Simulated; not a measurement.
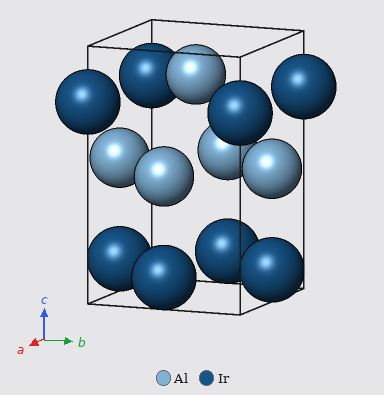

We look at a spheres-only model of the crystal slightly off an axis. The edges of the conventional unit cell are marked. Cell: a = 3.89 Å, b = 3.89 Å, c = 6.17 Å, α = 90.00°, β = 90.00°, γ = 90.00°.

The structure comes from a random cell made by a generator, so it need not be a real form of the compound. Earlier steps of the study may have refined or changed the cell and positions. The program was used for an electronic-structure calculation on it.

What can be read from this drawing?

Answer. The formula is AlIr. It belongs to space group P4mm (No. 99) and has a primitive tetragonal lattice. The cell has 6 atoms, namely 3 Al, 3 Ir.

The numbers come from DFT PBE, scalar-relativistic, plane waves, PAW, using a basis cut at 420 eV, a 10×10×6 k-point grid, Gaussian smearing of 0.1 eV, no spin polarisation.

Classify it as metallic or gapped, with the value.

Answer. No gap: in this calculation bands cross the Fermi level.

What are the atomic charges by Bader's partition?

Answer. Al +1.73 to +1.97 e; Ir -3.11 to -1.16 e.

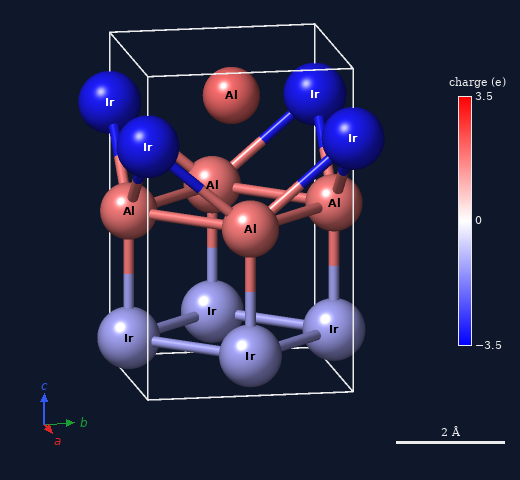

The atoms coloured by those charges. The run's cell of 6 atoms is drawn.

Are forces and stress small enough to call this relaxed?

Answer. Yes. All forces vanish to within 0.01 eV/Å. The pressure is 0.0 GPa, close to zero.

Cost: the PBE single point behind this (6 atoms in its input) needed 5.9 min of wall time on one thread of Intel Xeon at 2.5 GHz (Skylake/Cascade Lake), with a peak memory of 0.65 GiB. Command: `dft run input.yaml --threads 1 --pin off --max-ram 2560MiB --backend cpu --events-out ev --progress --plain --runs-dir out`. The host was shared, so the time is rough. The program was a development build.
